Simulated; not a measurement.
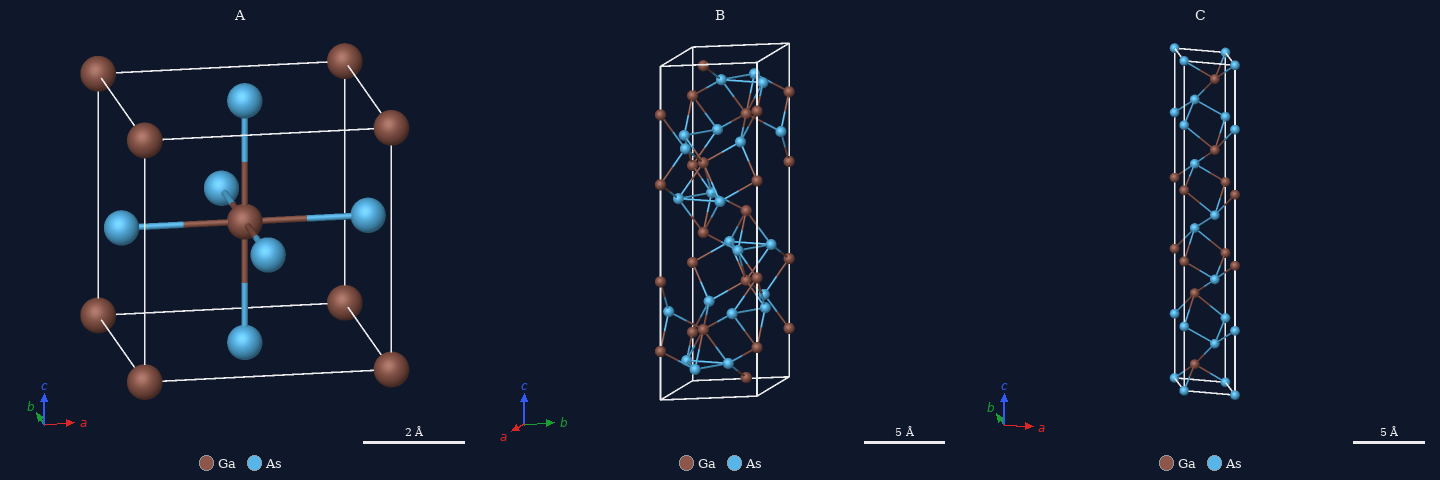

Three structures of Ga$_{2}$As$_{3}$, each relaxed to rest (conventional cells in solid outline, small ones repeated, each panel with its own scale). Method: DFT PBE, scalar-relativistic, plane waves, PAW, without spin polarisation.

Question: What are the structures shown?

Answer: A: 5 atoms a cell on a primitive cubic lattice, Pm-3m; B: 30 atoms a cell on a rhombohedral (trigonal R) lattice, R-3c; C: 15 atoms a cell on a rhombohedral (trigonal R) lattice, R-3m.

Question: Which of these is lowest in energy, and how far above it do the others lie?

Answer: C, then B (+191 meV/atom) and A (+662 meV/atom), energies at zero smearing.

Question: Collect the results in a table.

Answer:
| panel | structure | E − E(lowest) (meV/atom) | volume (Å³/atom) | gap (eV) |
| --- | --- | --- | --- | --- |
| C | R-3m | 0 | 20.8 | metal |
| B | R-3c | 191 | 23.3 | metal |
| A | Pm-3m | 662 | 24.6 | metal |

Some of these may be structure types tried for this composition rather than known phases, and the most stable form need not be among them. Gaps are taken on the k-mesh, the band path or extra points of each run.

Cost: 3 timed runs behind this (PBE cell relaxation; inputs of 5 to 10 atoms) needed 46 s to 2.6 min of wall time each, on one thread of Intel Xeon 6975P-C (Granite Rapids) or Intel Xeon Platinum 8488C (Sapphire Rapids). The hosts were shared, so the times are rough. The program was a development build.
